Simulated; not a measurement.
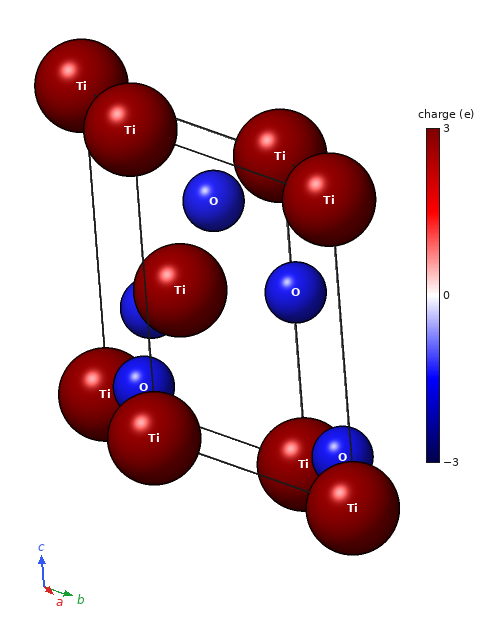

Spheres-only representation of a periodic structure, projected slightly off an axis. Lines trace the edges of the cell (the run's own, in a reduced setting). The atoms of this TiO2 cell are coloured by their Bader charge.

Computed with an electronic-structure code, DFT, PAW plane waves, r2SCAN+U. Settings: E_cut = 500 eV, k-points about 0.35 Å⁻¹ apart, Fermi-Dirac smearing of 0.1 eV, U_eff = 3.83 eV on Ti d, U_eff = 4.86 eV on O p, collinear spins. The pressure of the cell is 29 GPa.

### Interpret the colouring.

Most positive: Ti; most negative: O. Charges: about Ti +2.6 e; O -1.3 e.

About the cell: it is a known structure type with the cell strained and the atoms shaken on purpose, and it is unrelaxed. An electronic-structure calculation with the program was run on it.

At this level of theory the cell isn't at rest (compressed, at 29 GPa and force components up to 9.3 eV/Å), so its distances can differ from those at equilibrium, the more so the softer the solid.

Cost: the run behind this (6 atoms in its input) took 5 min on one thread (processor not recorded). The program was a development build.
